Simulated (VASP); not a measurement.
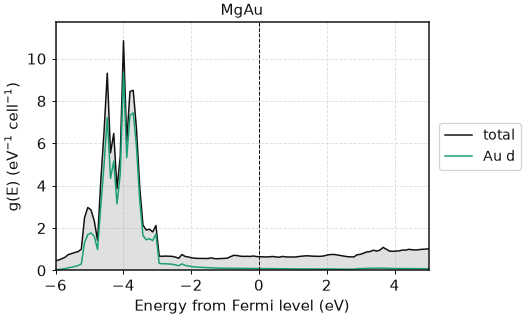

Density of states. Energies are counted from the Fermi level. The partial curves are projected inside the PAW spheres; the rest of the total lies in parts that aren't drawn and between the spheres.

System: CsCl-type MgAu, space group Pm-3m (No. 221), 2 atoms in the cell.

```cif
data_structure
_symmetry_space_group_name_H-M 'Pm-3m'
_symmetry_Int_Tables_number 221
_cell_length_a 3.5039
_cell_length_b 3.5039
_cell_length_c 3.5039
_cell_angle_alpha 90.000
_cell_angle_beta 90.000
_cell_angle_gamma 90.000
_cell_volume 43.02
loop_
_atom_site_label
_atom_site_type_symbol
_atom_site_symmetry_multiplicity
_atom_site_Wyckoff_symbol
_atom_site_fract_x
_atom_site_fract_y
_atom_site_fract_z
_atom_site_occupancy
Au1 Au 1 a 0.00000 0.00000 0.00000 1
Mg1 Mg 1 b 0.50000 0.50000 0.50000 1
```

Level of theory: PBE, VASP PAW PBE potentials, release 64 (Au, Mg), no spin polarisation, no spin-orbit coupling, 10×10×10 k mesh in the self-consistent step, 520 eV cutoff, Fermi-Dirac smearing of 0.1 eV; code VASP 6.6.1.

Question: Metal or insulator, and how many states lie at the Fermi level?

Answer: It is a metal. The density of states at the Fermi level is about 0.66 per eV and cell (mean within 0.25 eV), or 0.33 per atom.

Question: Where is the tallest peak in the window, and which states make it?

Answer: The tallest peak in the window is at −4.0 eV; by projected weight it is Au d almost alone (inside the spheres).

The density of states was taken on a 15×15×15 mesh with the tetrahedron method. Spin-orbit coupling is left out, which matters for Au. The cell was built by a generator and needn't be a form met in nature. The cell was built from a pattern and not relaxed, so its bond lengths can be off.

Run time: the VASP run behind this (2 atoms in its input) took 40 s of wall time on one MPI rank of AMD EPYC 9R45 (Zen 5). Launch command: `mpirun -np 1 vasp_std > vasp.out`. The host was shared with other jobs, which can slow a run.
